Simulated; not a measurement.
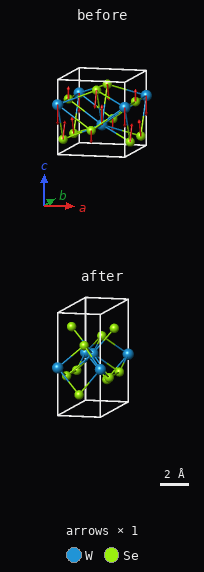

The structure of crystalline WSe3 (a generated structure, set up in Pmmn) (coarse preliminary run) before (top) and after (bottom) a relaxation, at one scale. The red arrows give the displacements (the part carried along by the change of the cell is left out), at their true length.

Style: ball-and-stick. Shown: the cell of the calculation, slightly off an axis.

The calculation used DFT PBE, scalar-relativistic, plane waves, PAW.

Input
```yaml
crystal:
  lattice:
    - [5.12360084, 0.0, 0.0]
    - [0.0, 6.12074533, 0.0]
    - [0.0, 0.0, 5.58381733]
  atoms:
    - { symbol: W, position: [0.5, 0.5, 0.33546913] }
    - { symbol: W, position: [0.0, 0.0, 0.66453087] }
    - { symbol: Se, position: [0.0, 0.5, 0.66267759] }
    - { symbol: Se, position: [0.5, 0.0, 0.33732241] }
    - { symbol: Se, position: [0.0, 0.74853367, 0.16322221] }
    - { symbol: Se, position: [0.5, 0.75146633, 0.83677779] }
    - { symbol: Se, position: [0.0, 0.25146633, 0.16322221] }
    - { symbol: Se, position: [0.5, 0.24853367, 0.83677779] }
basis:
  ecutwfc: 420
kpoints:
  mp_grid: { grid: [4, 4, 4] }
hamiltonian:
  xc: pbe
scf:
  occupations: { method: gaussian, width: 0.1 }
  lower_state_search: "off"
output:
  forces: true
  stress: true
  eigenvalues: true
relax:
  adjacent_minimum: "off"
  f_tol: 0.04
  max_steps: 70
  cell: { stress_tol: 0.4 }
```

Run as
```bash
dft run input.yaml --threads 1 --pin off --max-ram 2560MiB --backend cpu --events-out ev --progress --plain --runs-dir out
```

Describe what moved and what it gained.

The largest moves relative to the cell, 1.53 Å, are those of W1 and W2. W2 goes along −c. By element the largest moves are W 1.53 Å, Se 1.44 Å. The drawn cell changes as follows: a 5.124 → 3.263 Å (−36.3 %), b 6.121 → 7.914 Å (+29.3 %), c 5.584 → 7.660 Å (+37.2 %); the volume changes by +13.0 %. Near-neighbour distances that change, for instance: W1–Se6 3.182 → 7.149 Å, Se5–Se6 3.144 → 5.535 Å, Se5–Se7 3.078 → 5.031 Å, Se3–Se3 5.124 → 3.263 Å. Near contacts open: W1–Se4 (3.06 → 4.68 Å), W1–Se6 (3.18 → 7.15 Å), W1–Se8 (3.18 → 7.15 Å), W2–Se3 (3.06 → 4.68 Å). Among the angles between lasting bonds that change: W1–Se5–W1 109.8° → 76.0°, W1–Se3–W1 109.0° → 79.7°, W1–Se5–W2 88.0° → 107.6°. The space group stays Pmmn (No. 59). The energy falls by 9.977 eV per cell of the calculation in 23 accepted moves (25 points after the start). The largest force component goes from 1.7 to 0.015 eV/Å. Pressure: −14.43 GPa at the start and 0.18 GPa at the end. The SCF was repeated twice at an unchanged geometry on a basis and grid sized afresh for the cell, which shifted the energy by 0.260 eV per cell of the calculation at most.

Cost: the PBE cell relaxation behind this (8 atoms in its input) took 10 min of wall time on one thread of Arm Neoverse V2, with a peak memory of 0.61 GiB. The host was shared, and the program was a development build.
